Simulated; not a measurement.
**Run report: GaP, geometry relaxation (part 1 of 2)**

The run: geometry relaxation of GaP (Fm-3m, 2 atoms in the cell). Method and program: DFT, PBE, PAW with the program's default frozen-core files, scalar-relativistic, no spin polarisation.

The structure was built on a prototype by a generator; it need not be a known phase. It belongs to a series of runs on one base structure; here: cell relaxed at zero pressure. Figures and captions count atoms from 1; the log counts them from 0 in places.

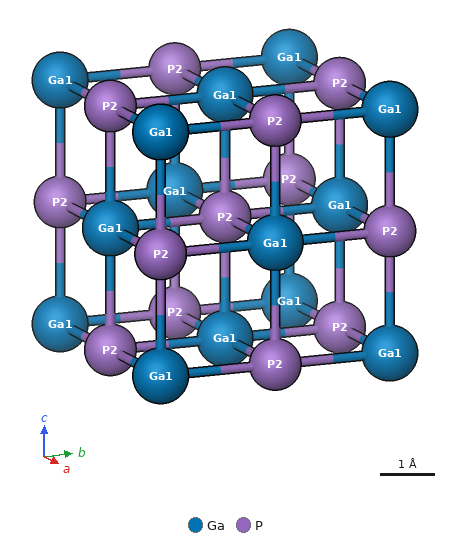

Fig. 1: The structure as given in the input (ball-and-stick view of the cell 4 times as large as that of the calculation, set on its symmetry axes, seen slightly off an axis; atoms are numbered from 1 in the order of the input). Near neighbours in the crystal (not all of them lie inside the picture): Ga has 6 P at 2.35 Å; P has 6 Ga at 2.35 Å.

### The input
```yaml
crystal:
  lattice:
    - [0.0, 2.3472160896, 2.3472160896]
    - [2.3472160896, 0.0, 2.3472160896]
    - [2.3472160896, 2.3472160896, 0.0]
  atoms:
    - { symbol: Ga, position: [0.0, 0.0, 0.0] }
    - { symbol: P, position: [0.5, 0.5, 0.5] }
kpoints:
  mp_grid: { grid: [14, 14, 14] }
scf:
  occupations: { method: fermi_dirac, width: 0.1 }
hamiltonian:
  xc: pbe
  pseudopotentials: { kind: paw }
output:
  forces: true
  stress: true
  write_density: true
  write_potential: true
  elf: true
  volumetric_format: npy
relax:
  f_tol: 0.005
  max_steps: 40
  cell: {}
```

Run as:
```bash
dft run input.yaml --threads 1 --pin off --max-ram 2048MiB --backend cpu --events-out ev --progress --plain --runs-dir out
```

### Output
```
Engine: dft, x86_64-unknown-linux-gnu
Pseudopotentials: kind: paw
Pseudopotential: Ga, paw, valence charge 13, recommended cutoff 420 eV (normal), Ga.paw
Pseudopotential: P, paw, valence charge 5, recommended cutoff 420 eV (normal), P.paw
Functional definition: PBE
  parameter kappa = 0.804
  parameter beta = 0.06672455060314922
  exchange = pbe_x(kappa = kappa, mu = beta*pi^2/3)
  correlation = pbe_c(beta = beta)
Crystal: 2 atoms, lattice volume = 25.864 Å³
Basis set: ecut = 420 eV, 531 PW (Γ), exchange–correlation on 48×48×48 points (8 copies of the dense FFT grid, shifted against one another)
Bands: 13, of which v1, the nominal top of the filled ones, is band 9 counted from 1 (8 counted from 0)
Symmetry: 48 space group operations
Space group: Fm-3m (ITA 225), of the structure as read, at distance tolerance 3.0e-5 Å
k-points: 104 of 2744
Non-local potential: Ga, projectors of the file, l = 0: 2, l = 1: 2, l = 2: 3, l = 3: 1
Non-local potential: P, projectors of the file, l = 0: 2, l = 1: 2, l = 2: 2
PAW form: soft (Blöchl's): semilocal exchange-correlation on the pseudo side does not see the compensation charge
PAW one-centre angular grid: Ga, 590 points (default); XC on 64 Gauss nodes
PAW one-centre angular grid: P, 110 points (default); XC on 64 Gauss nodes
Initial density: superposition of atomic densities (neutral atoms: chi_scale 0, normalization atom), corrected by the library's trained network
Initial wavefunctions: pseudopotential atomic-orbital guess
Functional: x = pbe(κ = 0.804, μ = 0.2195149727645171), c = pbe(β = 0.06672455060314922)
SCF iter   1: F=—  HF=-4537.793551 eV  |F-HF|=—  |Δ(HF+E_count)|=         —  Δρ=5.10e-3  dr2=3.23e-3  ethr=1.77e-3  ⟨swp⟩=5.8  Hψ=8297  notcnv=0
preconditioner: auto → none  [metal: Δε(μ)=0.036 eV  Ē_g=17.089 eV  σ=0.100 eV  W_gap=0.09  n_scr=8 (ndim 8)  ℏωp=31.0 eV  f_vac=0.000  D(μ)=0.78/eV (n_scr^D=8)  sad-step TF]
SCF iter   2: F=—  HF=-4537.792861 eV  |F-HF|=—  |Δ(HF+E_count)|=   6.90e-4  Δρ=3.07e-3  dr2=1.28e-3  ethr=1.79e-5  ⟨swp⟩=1.8  Hψ=2377  notcnv=0
SCF iter   3: F=—  HF=-4537.792534 eV  |F-HF|=—  |Δ(HF+E_count)|=   3.26e-4  Δρ=8.53e-4  dr2=6.94e-5  ethr=7.11e-6  ⟨swp⟩=3.0  Hψ=2315  notcnv=0
SCF iter   4: F=—  HF=-4537.792542 eV  |F-HF|=—  |Δ(HF+E_count)|=   8.18e-6  Δρ=2.82e-4  dr2=1.82e-5  ethr=3.86e-7  ⟨swp⟩=2.0  Hψ=2220  notcnv=0
SCF iter   5: F=—  HF=-4537.792525 eV  |F-HF|=—  |Δ(HF+E_count)|=   1.71e-5  Δρ=6.18e-5  dr2=5.10e-7  ethr=1.01e-7  ⟨swp⟩=2.0  Hψ=2285  notcnv=0
SCF iter   6: F=-4537.792525 eV  HF=-4537.792525 eV  |F-HF|=5.38e-8  |Δ(HF+E_count)|=   4.81e-8  Δρ=2.25e-5  dr2=7.56e-8  ethr=5.56e-10  ⟨swp⟩=8.4  Hψ=8571  notcnv=0
SCF 1 converged in 6 iterations: F = -4537.792525 eV  dr2 = 7.56e-8
  Residual-converged pass: ⟨swp⟩=1.0  Hψ=1771  notcnv=0  max |occ|·‖R‖ = 7.0e-9 eV (tolerance 1.0e-8 eV)  dr2=7.56e-8  dr2_onsite=2.41e-8  max |Δocc| = 3.1e-10
  greatest PAW one-centre occupation: 0.994 electrons in one spin orbital (limit 2), on the Ga atom at site 0 (counted from 0), in its partial waves of l = 2
relax step   1: F+E_penalty+E_count = -4537.79252524 eV  Δ(F+E_penalty+E_count) = +0.000e0 eV  max|allowed force component| = 6.574e-30 eV/Å  Δτ_max = 0.0000 Å  P = +47.383 GPa  Ω = 25.864 Å³  (6 SCF iters, dr2 threshold 1.00e-7 eV, accepted)
Crystal: 2 atoms, lattice volume = 29.834 Å³
Basis set: ecut = 420 eV, 561 PW (Γ), exchange–correlation on 48×48×48 points (8 copies of the dense FFT grid, shifted against one another)
Initial density: handed on by an earlier stage of this run
Initial wavefunctions: those handed on with the density
iter 1 solved again at ethr=1.29e-4 eV; its pass at ethr=3.10e-3 eV (dr2=2.31e-2 eV) is discarded
SCF iter   1: F=—  HF=-4538.551375 eV  |F-HF|=—  |Δ(HF+E_count)|=         —  Δρ=7.91e-3  dr2=2.34e-2  ethr=1.29e-4  ⟨swp⟩=1.1  Hψ=10728  notcnv=0
preconditioner: auto → none  [metal: Δε(μ)=0.067 eV  Ē_g=16.401 eV  σ=0.100 eV  W_gap=0.17  n_scr=8 (ndim 8)  ℏωp=28.8 eV  f_vac=0.000  D(μ)=0.89/eV (n_scr^D=8)]
SCF iter   2: F=—  HF=-4538.546303 eV  |F-HF|=—  |Δ(HF+E_count)|=   5.07e-3  Δρ=2.63e-3  dr2=1.44e-3  ethr=1.29e-4  ⟨swp⟩=2.3  Hψ=2330  notcnv=0
SCF iter   3: F=—  HF=-4538.546481 eV  |F-HF|=—  |Δ(HF+E_count)|=   1.78e-4  Δρ=1.60e-3  dr2=4.64e-4  ethr=8.01e-6  ⟨swp⟩=2.4  Hψ=2246  notcnv=0
SCF iter   4: F=—  HF=-4538.546623 eV  |F-HF|=—  |Δ(HF+E_count)|=   1.42e-4  Δρ=3.50e-4  dr2=2.54e-5  ethr=2.58e-6  ⟨swp⟩=2.0  Hψ=2205  notcnv=0
SCF iter   5: F=—  HF=-4538.546627 eV  |F-HF|=—  |Δ(HF+E_count)|=   4.81e-6  Δρ=5.65e-5  dr2=5.13e-7  ethr=1.41e-7  ⟨swp⟩=2.0  Hψ=2281  notcnv=0
SCF iter   6: F=-4538.546628 eV  HF=-4538.546628 eV  |F-HF|=1.06e-8  |Δ(HF+E_count)|=   5.97e-7  Δρ=7.11e-6  dr2=7.41e-9  ethr=1.11e-9  ⟨swp⟩=9.1  Hψ=9138  notcnv=0
SCF 2 converged in 6 iterations: F = -4538.546628 eV  dr2 = 7.41e-9
relax step   2: F+E_penalty+E_count = -4538.54662808 eV  Δ(F+E_penalty+E_count) = -7.541e-1 eV  max|allowed force component| = 4.437e-31 eV/Å  Δτ_max = 0.0000 Å  P = +16.978 GPa  Ω = 29.834 Å³  energy of the carried Pulay correction = -1.848e-3 eV  (6 SCF iters, dr2 threshold 2.00e-7 eV, accepted)
Crystal: 2 atoms, lattice volume = 32.622 Å³
Basis set: ecut = 420 eV, 609 PW (Γ), exchange–correlation on 48×48×48 points (8 copies of the dense FFT grid, shifted against one another)
iter 1 solved again at ethr=3.85e-5 eV; its pass at ethr=3.10e-3 eV (dr2=6.93e-3 eV) is discarded
SCF iter   1: F=—  HF=-4538.728135 eV  |F-HF|=—  |Δ(HF+E_count)|=         —  Δρ=3.91e-3  dr2=7.03e-3  ethr=3.85e-5  ⟨swp⟩=1.5  Hψ=10566  notcnv=0
preconditioner: auto → none  [metal: Δε(μ)=0.070 eV  Ē_g=15.862 eV  σ=0.100 eV  W_gap=0.17  n_scr=8 (ndim 8)  ℏωp=27.6 eV  f_vac=0.000  D(μ)=1.00/eV (n_scr^D=8)]
SCF iter   2: F=—  HF=-4538.726728 eV  |F-HF|=—  |Δ(HF+E_count)|=   1.41e-3  Δρ=1.42e-3  dr2=4.88e-4  ethr=3.85e-5  ⟨swp⟩=2.0  Hψ=1758  notcnv=0
SCF iter   3: F=—  HF=-4538.726833 eV  |F-HF|=—  |Δ(HF+E_count)|=   1.04e-4  Δρ=7.87e-4  dr2=1.34e-4  ethr=2.71e-6  ⟨swp⟩=2.3  Hψ=2234  notcnv=0
SCF iter   4: F=—  HF=-4538.726896 eV  |F-HF|=—  |Δ(HF+E_count)|=   6.34e-5  Δρ=1.78e-4  dr2=7.10e-6  ethr=7.45e-7  ⟨swp⟩=2.0  Hψ=2213  notcnv=0
SCF iter   5: F=-4538.726895 eV  HF=-4538.726895 eV  |F-HF|=8.98e-8  |Δ(HF+E_count)|=   1.19e-6  Δρ=1.98e-5  dr2=7.57e-8  ethr=1.11e-9  ⟨swp⟩=8.0  Hψ=10693  notcnv=0
SCF 3 converged in 5 iterations: F = -4538.726895 eV  dr2 = 7.57e-8
relax step   3: F+E_penalty+E_count = -4538.72689485 eV  Δ(F+E_penalty+E_count) = -1.803e-1 eV  max|allowed force component| = 4.273e-31 eV/Å  Δτ_max = 0.0000 Å  P = +4.745 GPa  Ω = 32.622 Å³  energy of the carried Pulay correction = -2.998e-3 eV  (5 SCF iters, dr2 threshold 2.00e-7 eV, accepted)
Crystal: 2 atoms, lattice volume = 33.962 Å³
Basis set: ecut = 420 eV, 645 PW (Γ), exchange–correlation on 48×48×48 points (8 copies of the dense FFT grid, shifted against one another)
iter 1 solved again at ethr=6.81e-6 eV; its pass at ethr=3.10e-3 eV (dr2=1.23e-3 eV) is discarded
SCF iter   1: F=—  HF=-4538.747788 eV  |F-HF|=—  |Δ(HF+E_count)|=         —  Δρ=1.61e-3  dr2=1.27e-3  ethr=6.81e-6  ⟨swp⟩=2.0  Hψ=10669  notcnv=0
preconditioner: auto → Kerker (q_TF=auto, 2.454 Å⁻¹)  [metal: Δε(μ)=0.057 eV  Ē_g=15.633 eV  σ=0.100 eV  W_gap=0.14  n_scr=14 (ndim 8)  ℏωp=27.0 eV  f_vac=0.000  D(μ)=1.05/eV (n_scr^D=8)]
SCF iter   2: F=—  HF=-4538.747567 eV  |F-HF|=—  |Δ(HF+E_count)|=   2.21e-4  Δρ=9.60e-4  dr2=4.29e-4  ethr=6.81e-6  ⟨swp⟩=1.0  Hψ=1359  notcnv=0
SCF iter   3: F=—  HF=-4538.747559 eV  |F-HF|=—  |Δ(HF+E_count)|=   7.76e-6  Δρ=2.39e-4  dr2=1.66e-5  ethr=2.38e-6  ⟨swp⟩=2.0  Hψ=1762  notcnv=0
SCF iter   4: F=—  HF=-4538.747573 eV  |F-HF|=—  |Δ(HF+E_count)|=   1.38e-5  Δρ=1.01e-4  dr2=4.49e-6  ethr=9.20e-8  ⟨swp⟩=2.2  Hψ=1987  notcnv=0
SCF iter   5: F=-4538.747572 eV  HF=-4538.747572 eV  |F-HF|=6.62e-8  |Δ(HF+E_count)|=   5.80e-7  Δρ=1.97e-5  dr2=1.64e-7  ethr=1.11e-9  ⟨swp⟩=7.9  Hψ=10067  notcnv=0
SCF 4 converged in 5 iterations: F = -4538.747572 eV  dr2 = 1.64e-7
relax step   4: F+E_penalty+E_count = -4538.74757201 eV  Δ(F+E_penalty+E_count) = -2.068e-2 eV  max|allowed force component| = 3.287e-31 eV/Å  Δτ_max = 0.0000 Å  P = +0.461 GPa  Ω = 33.962 Å³  energy of the carried Pulay correction = -3.513e-3 eV  (5 SCF iters, dr2 threshold 2.00e-7 eV, accepted)
Crystal: 2 atoms, lattice volume = 34.123 Å³
iter 1 solved again at ethr=2.45e-7 eV; its pass at ethr=3.10e-3 eV (dr2=4.41e-5 eV) is discarded
SCF iter   1: F=—  HF=-4538.747740 eV  |F-HF|=—  |Δ(HF+E_count)|=         —  Δρ=1.94e-4  dr2=1.84e-5  ethr=2.45e-7  ⟨swp⟩=2.9  Hψ=9930  notcnv=0
preconditioner: auto → Kerker (q_TF=auto, 2.452 Å⁻¹)  [metal: Δε(μ)=0.055 eV  Ē_g=15.599 eV  σ=0.100 eV  W_gap=0.14  n_scr=14 (ndim 8)  ℏωp=27.0 eV  f_vac=0.000  D(μ)=1.05/eV (n_scr^D=8)]
SCF iter   2: F=—  HF=-4538.747742 eV  |F-HF|=—  |Δ(HF+E_count)|=   1.82e-6  Δρ=1.14e-4  dr2=5.83e-6  ethr=1.02e-7  ⟨swp⟩=1.0  Hψ=1359  notcnv=0
SCF iter   3: F=—  HF=-4538.747742 eV  |F-HF|=—  |Δ(HF+E_count)|=   2.61e-7  Δρ=3.29e-5  dr2=2.75e-7  ethr=3.24e-8  ⟨swp⟩=2.1  Hψ=1758  notcnv=0
SCF iter   4: F=—  HF=-4538.747742 eV  |F-HF|=—  |Δ(HF+E_count)|=   2.04e-7  Δρ=2.14e-5  dr2=1.20e-7  ethr=1.11e-9  ⟨swp⟩=9.0  Hψ=9367  notcnv=0
SCF iter   5: F=-4538.747742 eV  HF=-4538.747742 eV  |F-HF|=2.62e-10  |Δ(HF+E_count)|=   6.18e-8  Δρ=6.50e-6  dr2=1.36e-8  ethr=6.66e-10  ⟨swp⟩=9.0  Hψ=9178  notcnv=0
SCF 5 converged in 5 iterations: F = -4538.747742 eV  dr2 = 1.36e-8
relax step   5: F+E_penalty+E_count = -4538.74774191 eV  Δ(F+E_penalty+E_count) = -1.699e-4 eV  max|allowed force component| = 2.999e-31 eV/Å  Δτ_max = 0.0000 Å  P = -0.001 GPa  Ω = 34.123 Å³  energy of the carried Pulay correction = -3.573e-3 eV  (5 SCF iters, dr2 threshold 2.00e-7 eV, accepted)
Basis set: ecut = 420 eV, 645 PW (Γ), exchange–correlation on 50×50×50 points (8 copies of the dense FFT grid, shifted against one another)
Initial wavefunctions: pseudopotential atomic-orbital guess (no wavefunctions were taken with the density)
iter 1 solved again at ethr=1.24e-6 eV; its pass at ethr=3.10e-3 eV (dr2=2.24e-4 eV) is discarded
SCF iter   1: F=—  HF=-4538.747673 eV  |F-HF|=—  |Δ(HF+E_count)|=         —  Δρ=2.78e-3  dr2=7.20e-5  ethr=1.24e-6  ⟨swp⟩=2.5  Hψ=11445  notcnv=0
SCF iter   2: F=—  HF=-4538.756588 eV  |F-HF|=—  |Δ(HF+E_count)|=   8.91e-3  Δρ=1.43e-3  dr2=2.67e-5  ethr=4.00e-7  ⟨swp⟩=2.0  Hψ=2269  notcnv=0
SCF iter   3: F=—  HF=-4538.759254 eV  |F-HF|=—  |Δ(HF+E_count)|=   2.67e-3  Δρ=5.17e-4  dr2=3.17e-6  ethr=1.48e-7  ⟨swp⟩=2.0  Hψ=2198  notcnv=0
SCF iter   4: F=—  HF=-4538.759643 eV  |F-HF|=—  |Δ(HF+E_count)|=   3.89e-4  Δρ=2.62e-5  dr2=1.88e-7  ethr=1.76e-8  ⟨swp⟩=2.0  Hψ=2284  notcnv=0
SCF iter   5: F=—  HF=-4538.759644 eV  |F-HF|=—  |Δ(HF+E_count)|=   1.27e-6  Δρ=9.32e-6  dr2=3.47e-8  ethr=1.04e-9  ⟨swp⟩=2.6  Hψ=2394  notcnv=0
SCF iter   6: F=—  HF=-4538.759644 eV  |F-HF|=—  |Δ(HF+E_count)|=   7.67e-9  Δρ=3.98e-6  dr2=4.13e-9  ethr=1.93e-10  ⟨swp⟩=2.4  Hψ=2216  notcnv=0
SCF iter   7: F=—  HF=-4538.759644 eV  |F-HF|=—  |Δ(HF+E_count)|=   1.05e-8  Δρ=8.95e-7  dr2=3.13e-10  ethr=2.30e-11  ⟨swp⟩=2.4  Hψ=1746  notcnv=0
SCF iter   8: F=-4538.759644 eV  HF=-4538.759644 eV  |F-HF|=1.18e-11  |Δ(HF+E_count)|=  1.96e-10  Δρ=1.92e-7  dr2=1.64e-11  ethr=1.00e-12  ⟨swp⟩=6.0  Hψ=8150  notcnv=0
SCF 6 converged in 8 iterations: F = -4538.759644 eV  dr2 = 1.64e-11
relax step   6: F+E_penalty+E_count = -4538.75964444 eV  Δ(F+E_penalty+E_count) = -1.190e-2 eV  max|allowed force component| = 1.167e-30 eV/Å  Δτ_max = 0.0000 Å  P = +0.587 GPa  Ω = 34.123 Å³  stress off target by 5.87e-1 GPa  SCF on the basis re-selected at this cell (its energy is not comparable with the rows above)  (8 SCF iters)
basis re-selected at this cell: Δ(F+E_penalty+E_count) = -1.190e-2 eV, ΔP = +0.588 GPa vs the last step (what re-selecting the basis moved, of the pressure what is left beyond the Pulay correction that the steps carried, after the strain that the cell walked since its last selection, with what the two solves' SCF thresholds leave and, on support functions, any second-order correction that the steps lacked; it is no measure of the basis error at this ecutwfc). The dense FFT grid was sized anew with the basis: this SCF ran on 25×25×25 points, the steps before it on 24×24×24, so part of this shift can come from that change (see relax.cell in the input reference). This SCF's stress stands 5.87e-1 GPa from its target on what of the cell is left free (relax.cell.stress_tol is 5.00e-2 GPa) and its largest allowed force component is 1.17e-30 eV/Å (relax.f_tol is 5.00e-3 eV/Å): not within both, so this SCF does not close the relaxation
Crystal: 2 atoms, lattice volume = 34.329 Å³
iter 1 solved again at ethr=1.59e-7 eV; its pass at ethr=3.10e-3 eV (dr2=2.87e-5 eV) is discarded
SCF iter   1: F=—  HF=-4538.759999 eV  |F-HF|=—  |Δ(HF+E_count)|=         —  Δρ=2.33e-4  dr2=2.61e-5  ethr=1.59e-7  ⟨swp⟩=2.6  Hψ=8867  notcnv=0
preconditioner: auto → Kerker (q_TF=auto, 2.450 Å⁻¹)  [metal: Δε(μ)=0.053 eV  Ē_g=15.564 eV  σ=0.100 eV  W_gap=0.13  n_scr=14 (ndim 8)  ℏωp=26.9 eV  f_vac=0.000  D(μ)=1.06/eV (n_scr^D=8)]
SCF iter   2: F=—  HF=-4538.759994 eV  |F-HF|=—  |Δ(HF+E_count)|=   5.04e-6  Δρ=1.33e-4  dr2=7.72e-6  ethr=1.45e-7  ⟨swp⟩=1.0  Hψ=1359  notcnv=0
SCF iter   3: F=—  HF=-4538.759994 eV  |F-HF|=—  |Δ(HF+E_count)|=   1.69e-7  Δρ=4.07e-5  dr2=4.14e-7  ethr=4.29e-8  ⟨swp⟩=2.5  Hψ=2053  notcnv=0
SCF iter   4: F=-4538.759994 eV  HF=-4538.759994 eV  |F-HF|=1.09e-9  |Δ(HF+E_count)|=   4.78e-8  Δρ=1.81e-5  dr2=1.15e-7  ethr=1.11e-9  ⟨swp⟩=8.2  Hψ=8468  notcnv=0
SCF 7 converged in 4 iterations: F = -4538.759994 eV  dr2 = 1.15e-7
relax step   7: F+E_penalty+E_count = -4538.75999361 eV  Δ(F+E_penalty+E_count) = -3.492e-4 eV  max|allowed force component| = 3.550e-30 eV/Å  Δτ_max = 0.0000 Å  P = +0.055 GPa  Ω = 34.329 Å³  energy of the carried Pulay correction = -6.212e-5 eV  (4 SCF iters, dr2 threshold 2.00e-7 eV, accepted)
Crystal: 2 atoms, lattice volume = 34.350 Å³
iter 1 solved again at ethr=2.37e-9 eV; its pass at ethr=3.10e-3 eV (dr2=4.27e-7 eV) is discarded
SCF iter   1: F=—  HF=-4538.759991 eV  |F-HF|=—  |Δ(HF+E_count)|=         —  Δρ=3.44e-5  dr2=4.38e-7  ethr=2.37e-9  ⟨swp⟩=2.1  Hψ=8812  notcnv=0
preconditioner: auto → Kerker (q_TF=auto, 2.450 Å⁻¹)  [metal: Δε(μ)=0.053 eV  Ē_g=15.559 eV  σ=0.100 eV  W_gap=0.13  n_scr=14 (ndim 8)  ℏωp=26.9 eV  f_vac=0.000  D(μ)=1.06/eV (n_scr^D=8)]
SCF iter   2: F=—  HF=-4538.759991 eV  |F-HF|=—  |Δ(HF+E_count)|=   3.84e-7  Δρ=2.26e-5  dr2=1.99e-7  ethr=2.37e-9  ⟨swp⟩=2.0  Hψ=1989  notcnv=0
SCF iter   3: F=—  HF=-4538.759991 eV  |F-HF|=—  |Δ(HF+E_count)|=   9.79e-8  Δρ=1.01e-5  dr2=3.21e-8  ethr=1.10e-9  ⟨swp⟩=2.0  Hψ=2263  notcnv=0
SCF iter   4: F=-4538.759991 eV  HF=-4538.759991 eV  |F-HF|=1.55e-9  |Δ(HF+E_count)|=   2.86e-9  Δρ=2.97e-6  dr2=3.65e-9  ethr=4.24e-11  ⟨swp⟩=5.7  Hψ=7854  notcnv=0
SCF 8 converged in 4 iterations: F = -4538.759991 eV  dr2 = 3.65e-9
```

The run behind this (2 atoms in its input) took 18 s of wall time on one thread of Intel Xeon Platinum 8488C (Sapphire Rapids), with a peak memory of 0.39 GiB. The host was shared, and the program was a development build.
